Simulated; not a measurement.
**P: density, localisation and related maps**

```yaml
crystal:
  lattice:
    - [4.58865, 0.00000, 0.00000]
    - [-2.29432, 3.97389, 0.00000]
    - [0.00000, 0.00000, 2.58477]
  atoms:
    - { symbol: P, position: [0.00000, 0.00000, 0.00000] }
    - { symbol: P, position: [0.33333, 0.66667, 0.50000] }
    - { symbol: P, position: [0.66667, 0.33333, 0.50000] }
```

Space group P6/mmm; set up as P, omega (AlB2-type); a generated structure, not necessarily the stable one; changed on purpose from its base cell (volume × 1.08); computed pressure about −6 GPa in this cell; computed without spin polarisation.

All numbers below come from DFT, revPBE, plane waves (420 eV) with PAW, scalar-relativistic.

In a PAW calculation such maps are meaningful between the atoms, not at the nuclei.

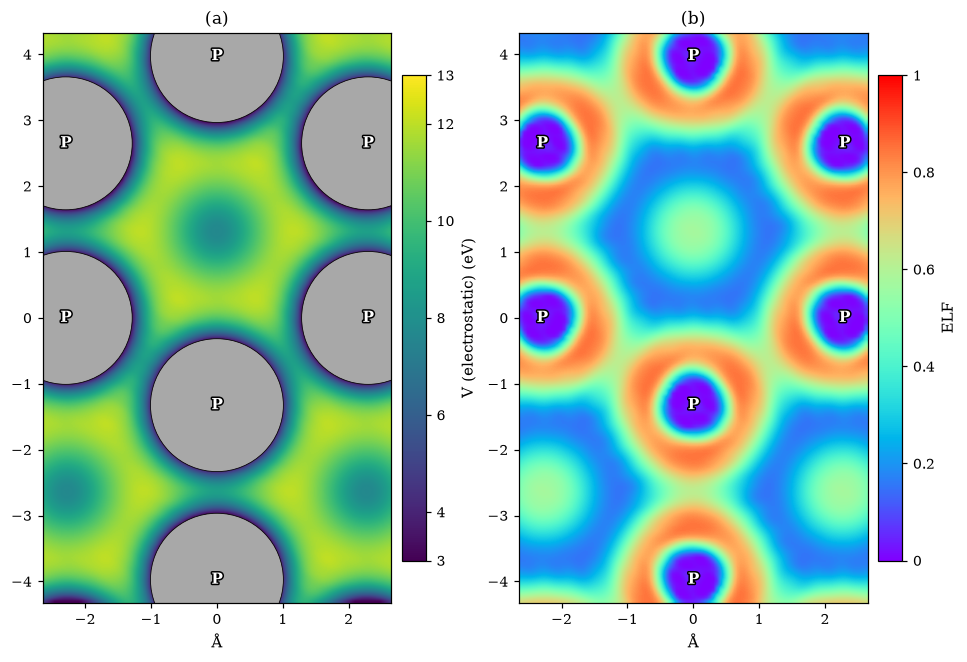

Figure 1. (a) electrostatic potential energy of an electron; (b) electron localisation function on the (001) plane of the conventional cell. Grey discs cover the atomic cores in the potential map.

Question: What do the fields say about this system?

Answer:
- Atoms in the plane: P.
- P–P (2.65 Å): the ELF peaks at about 0.85 in the valence shell of P, 0.8 Å from its nucleus, and drops to about 0.60 between the two atoms.
- Outside the cores the potential energy rises away from the atoms and is highest about 1.7 Å from the nearest atoms; its zero is arbitrary.

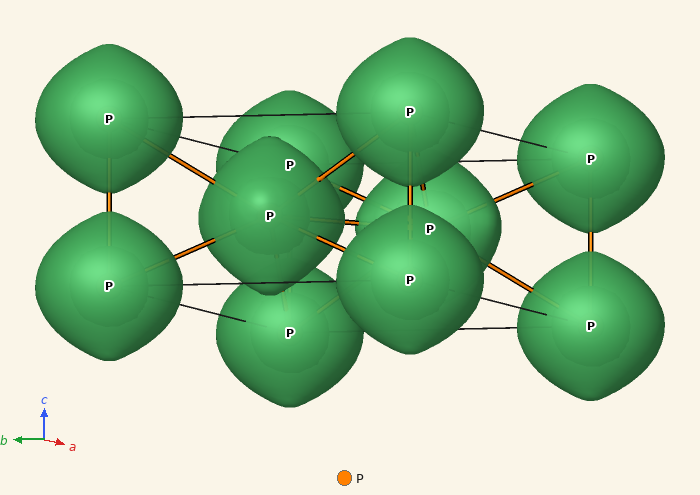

Figure 2. Isosurface of the electron localisation function at 0.65 (green), seen at an oblique angle. Only the valence region is drawn (cores and ρ < 0.01 e/Å³ removed). Sticks mark near contacts.

Question: Describe the localisation domains.

Answer: The surface consists of three regions wrapped around P (the valence shell of each), counted in one cell of 3 atoms. Any copies at cell faces, edges or corners count once. Profiles from the grid: P–P (2.58 Å): the ELF peaks at about 0.85 in the valence shell of P, 0.7 Å from its nucleus, and drops to about 0.60 between the two atoms.

Question: Metal or insulator at this level of theory?

Answer: It has no gap at the Fermi level at this level of theory.

Timing: the revPBE equation of state behind this (3 atoms in its input) took 3.3 s of wall time on 2 threads of Arm Neoverse V1. The host was shared with other jobs. The program was a development build.
